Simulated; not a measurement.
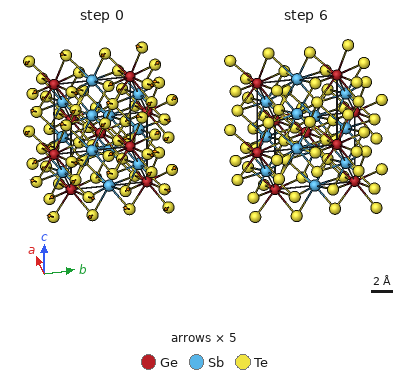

The structure of solid GeSb$_{2}$Te$_{4}$ (built on the SrAl2Te4-97 type type) before (left) and after (right) a relaxation, at one scale. The orange arrows give the displacements (the part carried along by the change of the cell is left out), 5 times their true length.

A ball-and-stick model of the conventional cell (2 times the calculation's cell), seen from a free direction. Lengths and directions refer to the drawn axes.

Method: DFT, r2SCAN+rVV10, plane waves, PAW.

The input:
```yaml
crystal:
  lattice:
    - [-3.7147884142, 3.7147884142, 3.7670621537]
    - [3.7147884142, -3.7147884142, 3.7670621537]
    - [3.7147884142, 3.7147884142, -3.7670621537]
  atoms:
    - { symbol: Ge, position: [0.0, 0.0, 0.0] }
    - { symbol: Sb, position: [0.0, 0.5, 0.5] }
    - { symbol: Sb, position: [0.5, 0.0, 0.5] }
    - { symbol: Te, position: [0.0292583118, 0.9707416882, 0.5] }
    - { symbol: Te, position: [0.5292583118, 0.0292583118, 0.0585166237] }
    - { symbol: Te, position: [0.9707416882, 0.4707416882, 0.9414833763] }
    - { symbol: Te, position: [0.4707416882, 0.5292583118, 0.5] }
kpoints:
  mp_grid: { grid: [4, 4, 4] }
hamiltonian:
  xc: r2scan
  dispersion: rvv10
scf:
  occupations: { method: fermi_dirac, width: 0.03 }
relax:
  f_tol: 0.01
  cell: {}
  max_steps: 120
output:
  write_density: true
  write_potential: true
  elf: true
  volumetric_format: npy
```

Command:
```bash
dft run input.yaml --threads 4 --pin off --max-ram 4608MiB --backend cpu --events-out ev --progress --plain --runs-dir out
```

Describe what moved and what it gained.

After 5 accepted moves (6 points after the start) the energy has fallen by 23.1 meV per atom. The largest force component goes from 0.1 to 0.00044 eV/Å. Pressure: 1.66 GPa at the start and 0.01 GPa at the end. The SCF was repeated once at an unchanged geometry on a basis and grid sized afresh for the cell, which shifted the energy by 0.4 meV per atom at most. The largest moves relative to the cell, 0.16 Å, are those of Te4, Te5, Te6 and Te7. Te4 goes along [−1 1 0]. Sb and Ge stay in place. The volume changes by +9.0 %, with a = b 7.430 → 7.792 Å (+4.9 %), c 7.534 → 7.468 Å (−0.9 %). Near-neighbour distances that change, for instance: Sb2–Te4 3.487 → 3.736 Å, Ge1–Te4 3.247 → 3.362 Å, Sb2–Te4 (another image) 2.988 → 2.942 Å. The space group stays I422 (No. 97).

The r2SCAN+rVV10 relaxation behind this (7 atoms in its input) took 96 s of wall time on 4 threads of Arm Neoverse V2, with a peak memory of 1.5 GiB. The host was shared, so the time is rough. The program was a development build.
